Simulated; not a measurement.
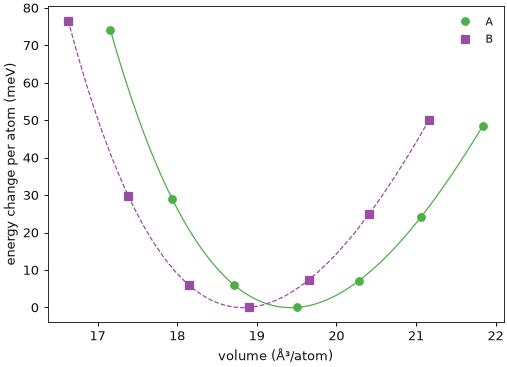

The figure compares two calculations of the energy against volume, each curve from its own zero. The first is for Ag, space group Im-3m (No. 229).

The cell holds 1 atom.

Calculation: plane-wave DFT, scalar-relativistic PAW made under PBE with cores redone for the functional, no dispersion; the given relaxed cell is scaled uniformly, energy at zero smearing counts from the unscaled cell, pressure at the given Fermi-Dirac smearing is positive in compression. Level: RPBE, no spin polarisation.

```csv
setting,value
wave cutoff,420 eV
smearing width,0.1 eV
k mesh,15×15×15
```

In the second, the level changes from RPBE to BLYP, each curve being scaled from that level's own relaxed cell.

Question: Which of A and B is the second calculation, and what did the change do?

Answer: A. The equilibrium volume rises from 18.83 to 19.43 Å³/atom (+3.2 %) and the bulk modulus falls from 72.3 to 67.8 GPa (−6.2 %).

V0 and the bulk modulus come from third-order Birch–Murnaghan fits.

Wall times: RPBE equation of state (7 runs), 0.56 to 0.81 s each on 2 threads of Intel Xeon 6975P-C (Granite Rapids); BLYP equation of state (7 runs), 0.61 to 0.84 s each on 2 threads of Intel Xeon Platinum 8488C (Sapphire Rapids). This isn't a like-for-like benchmark. The hosts were shared, so the times are rough. The program was a development build.
